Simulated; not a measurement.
Geometry relaxation of Ni

- system: Ni (2 atoms in the cell)
- method: DFT PBE, spin-orbit coupling, plane waves, PAW

The structure was made by a generator; it need not be a known phase. It belongs to a series of runs on one base structure; here: volume 10.880 Å³/atom. Figures and captions count atoms from 1; the log counts them from 0 in places.

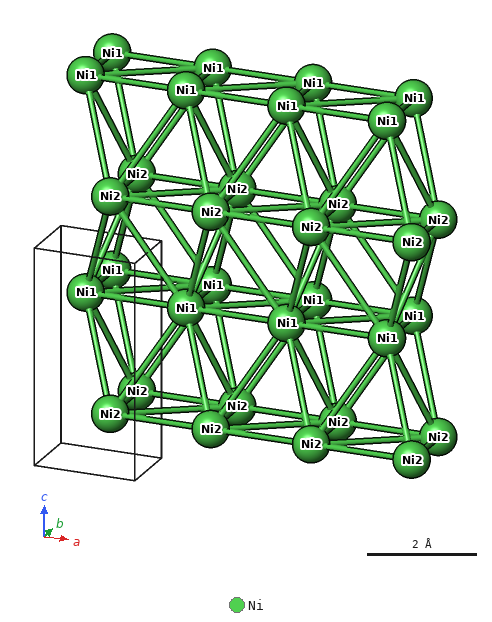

The starting structure (ball-and-stick view of the cell of the calculation, repeated 4 × 2 × 2, seen slightly off an axis; atoms are numbered from 1 in the order of the input). Near neighbours in the crystal (not all of them lie inside the picture): Ni has 12 Ni at 2.48 to 2.49 Å.

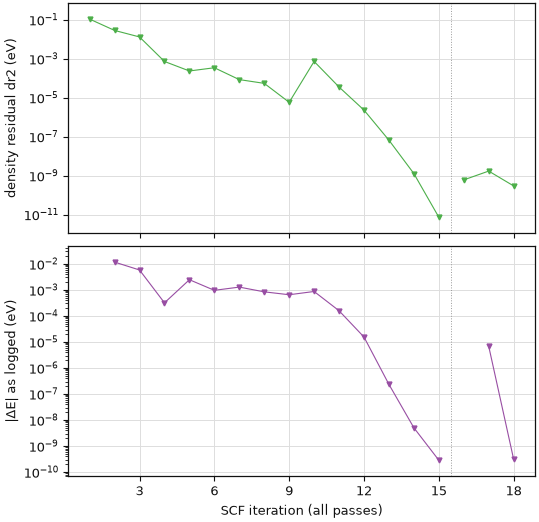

Convergence of the self-consistent field: density residual dr2 and size of the energy change against the SCF iteration. The dotted lines part the SCF passes of the relaxation: geometry steps, rejected trials and re-solves on a re-selected basis. The passes take 15 and 3 iterations.

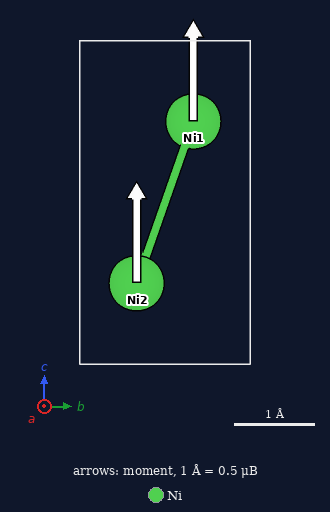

Magnetic moments of the sites as white arrows (ball-and-stick view of the cell of the calculation, along the a axis; atoms are numbered from 1 in the order of the input); small moments hardly show. Site moments: Ni1, Ni2 (0.65 μB). They are counted near the atoms and needn't add up to the moment of the cell.

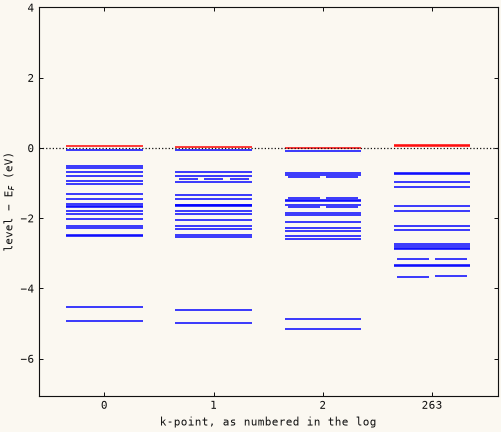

Kohn–Sham levels near the Fermi level (dotted) at the few k-points that the log prints; levels within 0.02 eV of each other stand side by side. The system is metallic on the full mesh.

The input and output of the run follow.

## Input
```yaml
crystal:
  lattice:
    - [2.4803882376, 0.0, 0.0]
    - [-1.2401941188, 2.148079225, 0.0]
    - [0.0, 0.0, 4.0839147606]
  atoms:
    - { symbol: Ni, position: [0.3333333333, 0.6666666667, 0.75], spin: 0.72, spin_axis: [0.0, 0.0, 1.0] }
    - { symbol: Ni, position: [0.6666666667, 0.3333333333, 0.25], spin: 0.72, spin_axis: [0.0, 0.0, 1.0] }
basis:
  ecutwfc: 600
  ecutrho_ratio: 5
kpoints:
  mp_grid: { grid: [20, 20, 10] }
hamiltonian:
  xc: pbe
scf:
  occupations: { method: gaussian, width: 0.05 }
output:
  forces: true
  stress: true
  eigenvalues: true
  populations: true
magnetization:
  noncollinear: true
  spin_orbit: true
relax:
  f_tol: 0.01
  max_steps: 40
  cell: { stress_tol: 0.1, fix: [volume] }
```

Launched with:
```bash
dft run input.yaml --threads 4 --pin off --max-ram 8192MiB --backend cpu --events-out ev --progress --plain --runs-dir out
```

## Output
```
Engine: dft, x86_64-unknown-linux-gnu
Pseudopotentials: kind: paw_fr
Pseudopotential: Ni, paw_fr, valence charge 18, recommended cutoff 420 eV (normal), Ni.paw#standard-fr
Functional definition: PBE
  parameter kappa = 0.804
  parameter beta = 0.06672455060314922
  exchange = pbe_x(kappa = kappa, mu = beta*pi^2/3)
  correlation = pbe_c(beta = beta)
Crystal: 2 atoms, lattice volume = 21.759 Å³
Basis set: ecut = 600 eV, 701 PW (Γ), exchange–correlation on 48×48×80 points (8 copies of the dense FFT grid, shifted against one another)
Bands: 44, of which v1, the nominal top of the filled ones, is band 36 counted from 1 (35 counted from 0)
Symmetry: 12 space group operations + 12 with time reversal
Magnetic group: BNS 194.270 (UNI 1500), of the structure as read, at distance tolerance 2.8e-5 Å
k-points: 264 of 4000 (time reversal used)
Projection manifold: j_resolved (fully-relativistic pseudo-atomic orbitals)
Non-local potential: Ni, projectors of the file, l = 0: 3, l = 1: 4, l = 2: 6, l = 3: 2
PAW form: soft (Blöchl's): semilocal exchange-correlation on the pseudo side does not see the compensation charge
PAW one-centre angular grid: Ni, 590 points (default); XC on 64 Gauss nodes
Initial density: superposition of atomic densities (chi_scale 0.1, normalization cell)
Starting moments: Σ|m| = 1.44 μB on 2 of 2 sites
Initial wavefunctions: pseudopotential atomic-orbital guess
Functional: x = pbe(κ = 0.804, μ = 0.2195149727645171), c = pbe(β = 0.06672455060314922)
iter 1 solved again at ethr=3.27e-4 eV; its pass at ethr=3.10e-3 eV (dr2=1.18e-1 eV) is discarded
SCF iter   1: F=—  HF=-11679.990729 eV  |F-HF|=—  |Δ(HF+E_count)|=         —  Δρ=3.25e-2  dr2=1.08e-1  dr2_m=1.44e-2  ethr=3.27e-4  |M|=1.25e0 ∫|m|=1.31e0 μB  |m|>n=0.0e0 m-floor=0.0e0 τ_xc=5.6e-16 mc-row=0.0e0  β_m=0.30  ⟨swp⟩=1.6  Hψ=76866  notcnv=0
preconditioner: auto → none  [metal: Δε(μ)=0.001 eV  Ē_g=8.426 eV  σ=0.050 eV  W_gap=0.01  n_scr=8 (ndim 8)  ℏωp=35.6 eV  f_vac=0.000  D(μ)=4.58/eV (n_scr^D=98)  sad-step TF]
SCF iter   2: F=—  HF=-11680.002382 eV  |F-HF|=—  |Δ(HF+E_count)|=   1.17e-2  Δρ=1.64e-2  dr2=2.83e-2  dr2_m=1.11e-2  ethr=2.99e-4  |M|=1.25e0 ∫|m|=1.33e0 μB  |m|>n=0.0e0 m-floor=0.0e0 τ_xc=2.4e-5 mc-row=0.0e0  β_m=0.30  ⟨swp⟩=3.1  Hψ=19000  notcnv=0
SCF iter   3: F=—  HF=-11680.008206 eV  |F-HF|=—  |Δ(HF+E_count)|=   5.82e-3  Δρ=1.22e-2  dr2=1.31e-2  dr2_m=7.45e-3  ethr=7.86e-5  |M|=1.25e0 ∫|m|=1.35e0 μB  |m|>n=0.0e0 m-floor=0.0e0 τ_xc=3.3e-5 mc-row=0.0e0  β_m=0.30  ⟨swp⟩=2.9  Hψ=21773  notcnv=0  defer=2
SCF iter   4: F=—  HF=-11680.008523 eV  |F-HF|=—  |Δ(HF+E_count)|=   3.18e-4  Δρ=1.05e-2  dr2=7.23e-4  dr2_m=5.52e-3  ethr=3.65e-5  |M|=1.25e0 ∫|m|=1.37e0 μB  |m|>n=0.0e0 m-floor=0.0e0 τ_xc=3.6e-5 mc-row=0.0e0  β_m=1.00  ⟨swp⟩=2.7  Hψ=21315  notcnv=0  defer=6
SCF iter   5: F=—  HF=-11680.010987 eV  |F-HF|=—  |Δ(HF+E_count)|=   2.46e-3  Δρ=4.83e-3  dr2=2.35e-4  dr2_m=1.16e-3  ethr=2.01e-6  |M|=1.25e0 ∫|m|=1.40e0 μB  |m|>n=0.0e0 m-floor=0.0e0 τ_xc=3.7e-5 mc-row=0.0e0  β_m=1.00  ⟨swp⟩=2.6  Hψ=24313  notcnv=0  defer=100
SCF iter   6: F=—  HF=-11680.011948 eV  |F-HF|=—  |Δ(HF+E_count)|=   9.62e-4  Δρ=1.98e-3  dr2=3.44e-4  dr2_m=1.95e-4  ethr=6.54e-7  |M|=1.26e0 ∫|m|=1.42e0 μB  |m|>n=0.0e0 m-floor=0.0e0 τ_xc=4.8e-5 mc-row=0.0e0  β_m=1.00  ⟨swp⟩=2.0  Hψ=17752  notcnv=0  defer=104
SCF iter   7: F=—  HF=-11680.013231 eV  |F-HF|=—  |Δ(HF+E_count)|=   1.28e-3  Δρ=1.10e-3  dr2=8.48e-5  dr2_m=6.07e-5  ethr=6.54e-7  |M|=1.26e0 ∫|m|=1.43e0 μB  |m|>n=0.0e0 m-floor=0.0e0 τ_xc=5.6e-5 mc-row=0.0e0  β_m=1.00  ⟨swp⟩=2.0  Hψ=17646  notcnv=0  defer=104
SCF iter   8: F=—  HF=-11680.014072 eV  |F-HF|=—  |Δ(HF+E_count)|=   8.41e-4  Δρ=7.86e-4  dr2=5.44e-5  dr2_m=3.09e-5  ethr=2.36e-7  |M|=1.26e0 ∫|m|=1.43e0 μB  |m|>n=0.0e0 m-floor=0.0e0 τ_xc=6.1e-5 mc-row=0.0e0  β_m=0.30  ⟨swp⟩=2.0  Hψ=18806  notcnv=0  defer=104
Mixer restart at iter 8: flushing history
spin-set hold released at iteration 8 (site moments contracting): the magnetisation degrees of freedom join the quasi-Newton model from the next iteration; the mixer history was flushed
SCF iter   9: F=—  HF=-11680.014723 eV  |F-HF|=—  |Δ(HF+E_count)|=   6.51e-4  Δρ=1.06e-3  dr2=5.80e-6  dr2_m=5.62e-5  ethr=1.51e-7  |M|=1.27e0 ∫|m|=1.44e0 μB  |m|>n=0.0e0 m-floor=0.0e0 τ_xc=6.4e-5 mc-row=0.0e0  β_m=0.65  ⟨swp⟩=2.0  Hψ=20497  notcnv=0  defer=104
SCF iter  10: F=—  HF=-11680.015591 eV  |F-HF|=—  |Δ(HF+E_count)|=   8.68e-4  Δρ=2.49e-3  dr2=7.27e-4  dr2_m=8.89e-5  ethr=1.61e-8  |M|=1.27e0 ∫|m|=1.45e0 μB  |m|>n=0.0e0 m-floor=0.0e0 τ_xc=7.5e-5 mc-row=0.0e0  β_m=0.53  ⟨swp⟩=3.0  Hψ=30844  notcnv=0  defer=104
SCF iter  11: F=—  HF=-11680.015433 eV  |F-HF|=—  |Δ(HF+E_count)|=   1.58e-4  Δρ=8.35e-4  dr2=3.53e-5  dr2_m=3.48e-5  ethr=1.61e-8  |M|=1.27e0 ∫|m|=1.45e0 μB  |m|>n=0.0e0 m-floor=0.0e0 τ_xc=7.7e-5 mc-row=0.0e0  β_m=0.65  ⟨swp⟩=3.2  Hψ=29527  notcnv=0  defer=104
SCF iter  12: F=—  HF=-11680.015449 eV  |F-HF|=—  |Δ(HF+E_count)|=   1.54e-5  Δρ=1.75e-4  dr2=2.31e-6  dr2_m=1.52e-6  ethr=1.61e-8  |M|=1.27e0 ∫|m|=1.45e0 μB  |m|>n=0.0e0 m-floor=0.0e0 τ_xc=7.8e-5 mc-row=0.0e0  β_m=0.82  ⟨swp⟩=2.0  Hψ=20915  notcnv=0  defer=104
SCF iter  13: F=—  HF=-11680.015449 eV  |F-HF|=—  |Δ(HF+E_count)|=   2.33e-7  Δρ=2.44e-5  dr2=6.59e-8  dr2_m=1.00e-8  ethr=2.78e-10  |M|=1.27e0 ∫|m|=1.45e0 μB  |m|>n=0.0e0 m-floor=0.0e0 τ_xc=7.8e-5 mc-row=0.0e0  β_m=0.88  ⟨swp⟩=7.5  Hψ=63751  notcnv=0
iter 14 did not close the SCF: its close was put off until two iterations running show no level that it waits for move by more than its bar (scf_convergence_deferred on its scf_iter line)
SCF iter  14: F=-11680.015449 eV  HF=-11680.015449 eV  |F-HF|=1.08e-9  |Δ(HF+E_count)|=   5.01e-9  Δρ=4.51e-6  dr2=1.27e-9  dr2_m=3.86e-10  ethr=1.83e-10  |M|=1.27e0 ∫|m|=1.45e0 μB  |m|>n=0.0e0 m-floor=0.0e0 τ_xc=7.8e-5 mc-row=0.0e0  β_m=0.76  ⟨swp⟩=5.7  Hψ=47271  notcnv=0
SCF iter  15: F=-11680.015449 eV  HF=-11680.015449 eV  |F-HF|=2.18e-11  |Δ(HF+E_count)|=  2.84e-10  Δρ=7.12e-7  dr2=7.34e-12  dr2_m=2.54e-11  ethr=3.54e-12  |M|=1.27e0 ∫|m|=1.45e0 μB  |m|>n=0.0e0 m-floor=0.0e0 τ_xc=7.8e-5 mc-row=0.0e0  ⟨swp⟩=2.1  Hψ=35019  notcnv=0
SCF 1 converged in 15 iterations: F = -11680.015449 eV  dr2 = 7.34e-12
  greatest PAW one-centre occupation: 1.000 electrons in one spin orbital (limit 2), on the Ni atom at site 1 (counted from 0), in its partial waves of l = 1
relax step   1: F+E_penalty+E_count = -11680.01544883 eV  Δ(F+E_penalty+E_count) = +0.000e0 eV  max|allowed force component| = 3.238e-17 eV/Å  Δτ_max = 0.0000 Å  P = +0.683 GPa  Ω = 21.759 Å³  fix = [volume]  reactions: volume +0.683 GPa  (15 SCF iters, dr2 threshold 1.00e-7 eV, accepted)
Projection manifold: j_resolved (fully-relativistic pseudo-atomic orbitals)
Initial density: handed on by an earlier stage of this run
Starting moments: Σ|m| = 1.44 μB on 2 of 2 sites; this step starts from the density that it was given
Initial wavefunctions: pseudopotential atomic-orbital guess (no wavefunctions were taken with the density)
iter 1 solved again at ethr=7.53e-7 eV; its pass at ethr=3.10e-3 eV (dr2=2.71e-4 eV) is discarded
SCF iter   1: F=—  HF=-11680.015456 eV  |F-HF|=—  |Δ(HF+E_count)|=         —  Δρ=2.63e-6  dr2=6.04e-10  dr2_m=1.92e-11  ethr=7.53e-7  |M|=1.27e0 ∫|m|=1.45e0 μB  |m|>n=0.0e0 m-floor=0.0e0 τ_xc=7.8e-5 mc-row=0.0e0  β_m=0.30  ⟨swp⟩=2.9  Hψ=91441  notcnv=0
eigensolver tolerance schedule: the retry pair's looser diagonalisation over-reported the residual by 449346.48 of it (diagonalisation noise at an unbounded share of the residual, at the tolerance the schedule requests for it); recorded, not acted on — ethr = c·dr2/N_el stays at c = 1.0e-1
preconditioner: auto → none  [metal: Δε(μ)=0.003 eV  Ē_g=8.422 eV  σ=0.050 eV  W_gap=0.03  n_scr=8 (ndim 8)  ℏωp=35.6 eV  f_vac=0.000  D(μ)=4.50/eV (n_scr^D=96)]
SCF iter   2: F=—  HF=-11680.015449 eV  |F-HF|=—  |Δ(HF+E_count)|=   6.81e-6  Δρ=3.90e-6  dr2=1.71e-9  dr2_m=5.12e-11  ethr=1.68e-12  |M|=1.27e0 ∫|m|=1.45e0 μB  |m|>n=0.0e0 m-floor=0.0e0 τ_xc=7.8e-5 mc-row=0.0e0  β_m=0.30  ⟨swp⟩=4.9  Hψ=41632  notcnv=0
SCF iter   3: F=-11680.015449 eV  HF=-11680.015449 eV  |F-HF|=3.09e-10  |Δ(HF+E_count)|=  3.09e-10  Δρ=1.68e-6  dr2=2.96e-10  dr2_m=2.64e-11  ethr=1.11e-12  |M|=1.27e0 ∫|m|=1.45e0 μB  |m|>n=0.0e0 m-floor=0.0e0 τ_xc=7.8e-5 mc-row=0.0e0  ⟨swp⟩=4.7  Hψ=51753  notcnv=0
SCF 2 converged in 3 iterations: F = -11680.015449 eV  dr2 = 2.96e-10
  greatest PAW one-centre occupation: 1.000 electrons in one spin orbital (limit 2), on the Ni atom at site 0 (counted from 0), in its partial waves of l = 1
relax step   2: F+E_penalty+E_count = -11680.01544883 eV  Δ(F+E_penalty+E_count) = +2.510e-10 eV  max|allowed force component| = 3.238e-17 eV/Å  Δτ_max = 0.0000 Å  P = +0.683 GPa  Ω = 21.759 Å³  fix = [volume]  reactions: volume +0.683 GPa  stress off target by 6.92e-3 GPa on what of the cell is left free  SCF on the basis re-selected at this cell (its energy is not comparable with the rows above)  (3 SCF iters)
basis re-selected at this cell: Δ(F+E_penalty+E_count) = +2.510e-10 eV, ΔP = -0.000 GPa vs the last step (what re-selecting the basis moved, of the pressure what is left beyond the Pulay correction that the steps carried, after the strain that the cell walked since its last selection, with what the two solves' SCF thresholds leave and, on support functions, any second-order correction that the steps lacked; it is no measure of the basis error at this ecutwfc). This SCF's stress stands 6.92e-3 GPa from its target on what of the cell is left free (relax.cell.stress_tol is 1.00e-1 GPa) and its largest allowed force component is 3.24e-17 eV/Å (relax.f_tol is 1.00e-2 eV/Å): within both
SCF converged after 3 iterations
Magnetization: |M| = 1.2736 μB,  M = (-0.0000, +0.0000, +1.2736) μB
Absolute magnetization: 1.4542 μB (∫|m|, with the PAW one-centre terms)
  site 0: m = (-0.0000, -0.0000, +0.6754) μB, |m| = 0.6754 μB  (R = 1.02 Å)
  site 1: m = (-0.0000, -0.0000, +0.6754) μB, |m| = 0.6754 μB  (R = 1.02 Å)
Free energy (F): -11680.015449 eV
Harris-Foulkes:  -11680.015449 eV  (|F-HF|=3.09e-10)
Internal energy: -11680.009818 eV  (E = F + TS)
E sigma→0 (E₀):  -11680.012633 eV
Entropy (-TS):   -0.005631 eV (-2.816 meV/atom)
Fermi energy:    18.212386 eV
--- Per-component energies (eV) ---
  E_band       = -568.460850
  E_kinetic    = 564.214740
  E_local      = -6875.914200  (includes V_loc(G=0)·N_el)
  E_nonlocal   = 1271.962349
  E_hartree    = 2870.934767
  E_xc         = -169.570215
  E_vxc        = -218.659721  (∫ρ·V_xc dr)
  E_paw        = -3260.598225  (= ΣΔE_a)
  E_vpaw       = -1051.935558  (= ΣTr[D̂ρ^β])
  E_aug_tail   = 0.000149  (compensation charges beyond the density's cutoff)
  E_ewald      = -6081.039182
  E_smearing   = -0.005631  (= −TS)
  E_closure    = -0.000000  (closes the sum)
  Σ components = -11680.015449   (vs F -11680.015449, Δ=0.00e0)
--- Forces (eV/Å), atoms counted from 1 ---
  atom   1  Ni     0.00000000     0.00000000     0.00000000
  atom   2  Ni     0.00000000    -0.00000000     0.00000000
  max |Σ_I F_I| component: 9.25e-18 eV/Å
--- Stress (GPa, compression-positive) ---
        0.686261      -0.000000       0.000000
       -0.000000       0.686261       0.000000
        0.000000       0.000000       0.675880
  P = ⅓ Tr σ = 0.6828 GPa (6.828 kbar)
--- Band table (eV; the first three rows and the last of 264) ---
  k-point 0: bands = ["-85.4792", "-85.4469", "-84.6341", "-84.6007", "-47.0817", "-47.0187", "-46.8691", "-46.7477", "-45.0595", "-45.0283", "-44.7881", "-44.6663", "-44.5895", "-44.4025", "-44.2342", "-44.2019", "9.0166", "9.0551", "13.2838", "13.6769", "15.7094", "15.7353", "15.9195", "15.9940", "16.1870", "16.3376", "16.4171", "16.5255", "16.5698", "16.6026", "16.7552", "16.8897", "17.1818", "17.2756", "17.4095", "17.5212", "17.6409", "17.7012", "18.1487", "18.2555", "23.6765", "24.0948", "40.5184", "40.6618"]
  k-point 1: bands = ["-85.4784", "-85.4477", "-84.6332", "-84.6015", "-47.0802", "-47.0202", "-46.8660", "-46.7506", "-45.0588", "-45.0291", "-44.7852", "-44.6694", "-44.5850", "-44.4072", "-44.2334", "-44.2027", "9.1136", "9.1521", "13.2386", "13.6019", "15.6870", "15.7206", "15.8935", "15.9744", "16.1633", "16.3415", "16.4010", "16.5526", "16.5764", "16.5965", "16.7513", "16.8639", "17.2398", "17.3141", "17.3168", "17.3233", "17.4221", "17.5130", "18.1467", "18.2475", "24.2865", "24.6564", "40.4845", "40.6377"]
  k-point 2: bands = ["-85.4761", "-85.4500", "-84.6309", "-84.6039", "-47.0756", "-47.0246", "-46.8572", "-46.7591", "-45.0566", "-45.0313", "-44.7769", "-44.6784", "-44.5720", "-44.4207", "-44.2311", "-44.2050", "9.4015", "9.4395", "13.0654", "13.3352", "15.6245", "15.6912", "15.8461", "15.9211", "16.0994", "16.3043", "16.3685", "16.5281", "16.5301", "16.5725", "16.6967", "16.7187", "16.7896", "16.7966", "17.3800", "17.3931", "17.4457", "17.4861", "18.1302", "18.2197", "25.7761", "26.0671", "39.6927", "39.7339"]
  k-point 263: bands = ["-85.4371", "-85.4371", "-84.5906", "-84.5906", "-47.1366", "-47.1340", "-46.8494", "-46.8488", "-45.1724", "-45.1680", "-44.7815", "-44.7761", "-44.5200", "-44.4983", "-44.3464", "-44.3278", "14.5489", "14.5543", "14.8459", "14.8709", "15.0420", "15.0468", "15.3392", "15.3700", "15.4069", "15.4788", "15.8741", "15.9770", "16.4047", "16.5429", "17.0947", "17.2325", "17.4733", "17.5040", "18.2589", "18.2874", "23.3420", "23.3586", "23.5700", "23.5754", "25.3029", "25.3284", "25.5528", "25.5706"]
--- Relaxed structure (1 steps of the walk, 1 accepted, 1 SCFs on fresh bases) ---
  F+E_penalty+E_count = -11680.01544883 eV   max|allowed force component| = 3.238e-17 eV/Å   (the final SCF, on the basis selected at the relaxed cell)
  cell:  # Å, volume = 21.7594 Å³
    - [2.4803882375943926, 0.0, 0.0]
    - [-1.2401941187971963, 2.148079225004856, 0.0]
    - [0.0, 0.0, 4.0839147606]
  atoms:
    - { symbol: Ni, position: [0.3333333333333333, 0.6666666666666666, 0.75] }
    - { symbol: Ni, position: [0.6666666666666666, 0.3333333333333333, 0.25] }
--- Löwdin populations: 2 sites ---
  site symbol       q [e]
     0     Ni     17.7827
     1     Ni     17.7827
  spilling = 0.012073 (of n_electrons = 36.000000)
```

## File populations.tsv
```
# site	symbol	l	j	q
# orbitals = lowdin
# n_electrons = 36.000000
# spilling = 0.012073
0	Ni	0_3S	0.5	1.996105
0	Ni	0_4S	0.5	0.957148
0	Ni	1_3P	0.5	1.999434
0	Ni	1_3P	1.5	3.998726
0	Ni	2_3D	1.5	3.579887
0	Ni	2_3D	2.5	5.251393
1	Ni	0_3S	0.5	1.996105
1	Ni	0_4S	0.5	0.957148
1	Ni	1_3P	0.5	1.999434
1	Ni	1_3P	1.5	3.998726
1	Ni	2_3D	1.5	3.579887
1	Ni	2_3D	2.5	5.251393
```

## Trajectory as extended XYZ (Å, eV, eV/Å), 2 frames, from step=1 to step=2
```
2
Lattice="2.4804 0.0000 0.0000 -1.2402 2.1481 0.0000 0.0000 0.0000 4.0839" Properties=species:S:1:pos:R:3:forces:R:3 step=1 energy=-11680.01545 pressure_GPa=0.68
Ni    0.0000    1.4321    3.0629    0.0000   0.0000   0.0000
Ni    1.2402    0.7160    1.0210    0.0000   0.0000   0.0000
2
Lattice="2.4804 0.0000 0.0000 -1.2402 2.1481 0.0000 0.0000 0.0000 4.0839" Properties=species:S:1:pos:R:3:forces:R:3 step=2 energy=-11680.01545 pressure_GPa=0.68
Ni    0.0000    1.4321    3.0629    0.0000   0.0000   0.0000
Ni    1.2402    0.7160    1.0210    0.0000   0.0000   0.0000
```

## Results in brief

- outcome: converged
- space group (tolerance 0.01 Å): P6₃/mmc (194)
- electrons treated: 36
- free energy: −11680.0154 eV
- Fermi energy: 18.212 eV
- gap on the k-point mesh: none (metallic)
- net moment of the cell: 1.27 μB
- integrated absolute moment: 1.45 μB
- pressure: 0.68 GPa
- final volume: 21.76 Å³
- largest force (length of the vector) at the end: under 0.001 eV/Å
- final cell: a = 2.480 Å, b = 2.480 Å, c = 4.084 Å, α = 90.00°, β = 90.00°, γ = 120.00°
- hardware: 4 threads of an x86-64 CPU, shared host
- wall time: 47 s (CPU time 3 min)
- peak memory: 1.1 GiB
